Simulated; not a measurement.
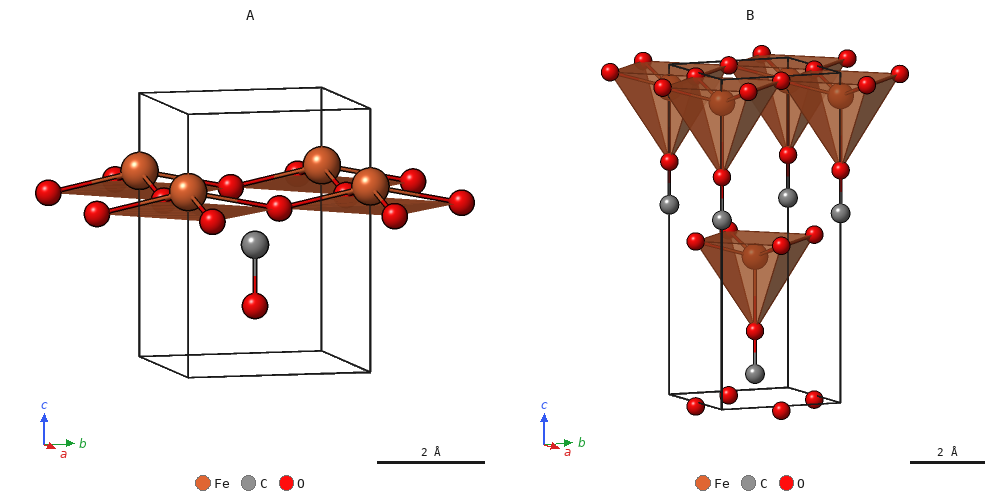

Two structures of FeCO₃, each relaxed to rest (conventional cells in solid outline, small ones repeated, not to one scale). Method: DFT PBEsol, scalar-relativistic, plane waves, PAW, with collinear spins.

### Describe A and B.

A: 5 atoms a cell on a primitive tetragonal lattice, P4mm. B: 10 atoms a cell on a body-centred tetragonal lattice, I4mm.

### Which has the lower energy, and by how much?

B is lower, by 36 meV/atom at this level of theory (energies at zero smearing). Volumes: A 12.6, B 11.4 Å³/atom.

One or both may be structure types tried for this composition rather than known phases.

Time and hardware: of two timed runs behind this (PBEsol cell relaxation), the shorter needed 6.5 min of wall time and the longer 6.7 min, on one thread of Arm Neoverse V2. Shared hosts; development build.
